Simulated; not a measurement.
The calculation's input:

```
crystal:
  lattice:
    - [1.8933532316, -4.5374570592, 0.0]
    - [1.8933532316, 4.5374570592, 0.0]
    - [0.0, 0.0, 7.4749082644]
  atoms:
    - { symbol: Zn, position: [0.5, 0.5, 0.7853676642] }
    - { symbol: Zn, position: [0.5, 0.5, 0.2146323358] }
    - { symbol: Se, position: [0.0, 0.0, 0.0] }
    - { symbol: S, position: [0.5, 0.5, 0.5] }
basis:
  ecutwfc: 420
kpoints:
  mp_grid: { grid: [14, 14, 6] }
hamiltonian:
  xc: pbe
scf:
  occupations: { method: gaussian, width: 0.1 }
output:
  forces: true
  stress: true
  eigenvalues: true
  write_density: true
  write_potential: true
  elf: true
  volumetric_format: npy
relax:
  adjacent_minimum: "off"
  f_tol: 0.01
  max_steps: 80
  cell: { stress_tol: 0.05 }
```

Launched as:

```sh
dft run input.yaml --threads 1 --pin off --max-ram 2560MiB --backend cpu --events-out ev --progress --plain --runs-dir out
```

Below, planes, directions and counts refer to the conventional cell (a = 3.78 Å, b = 10.70 Å, c = 7.47 Å, α = 90.00°, β = 90.00°, γ = 90.00°).

The fields are those of the run's last geometry, not of the input's.

Space group Cmmm; a structure generated by program, which may or may not match a known phase.

All numbers below come from DFT PBE, scalar-relativistic, plane waves, PAW.

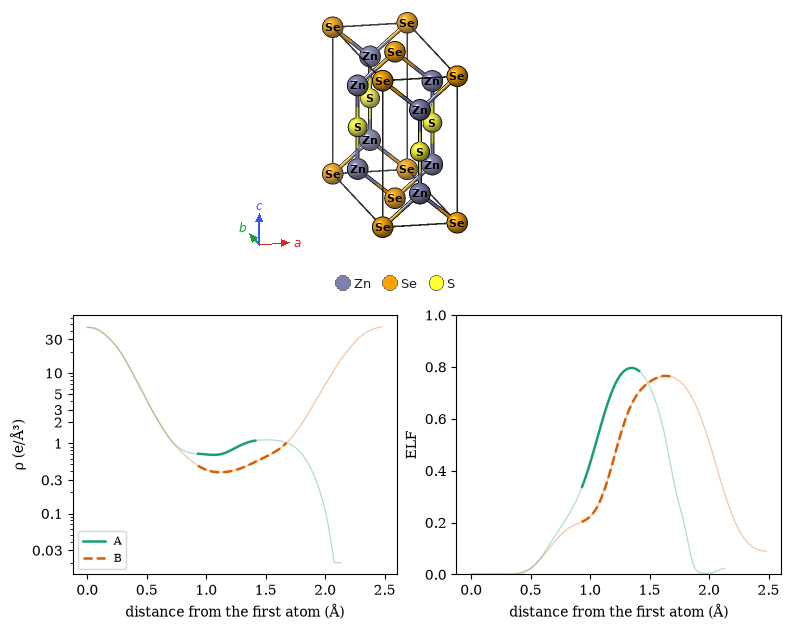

Zn$_{2}$SeS. Valence pseudo-density and ELF along straight lines between neighbouring atoms. Thin, pale parts lie inside the atomic spheres. The structure is drawn too.

The density is the valence pseudo-density of a PAW calculation; it isn't the true density close to the nuclei.

> Which curve belongs to which contact (Zn–S and Zn–Se)? The first atom named is at distance zero.

Curve A: Zn–S (2.13 Å): the density is about 0.68 e/Å³ at the midpoint; the ELF peaks at about 0.80 in the valence shell of S, 0.8 Å from its nucleus, and is about 0.55 at the midpoint. Curve B: Zn–Se (2.48 Å): ρ at the midpoint is about 0.41 e/Å³; the ELF is about 0.50 at the midpoint.

The PBE cell relaxation behind this (4 atoms in its input) took 9.9 min on one thread of AMD EPYC 7R43 (Zen 3), with a peak memory of 1 GiB. The host was shared, so the time is rough. The program was a development build.
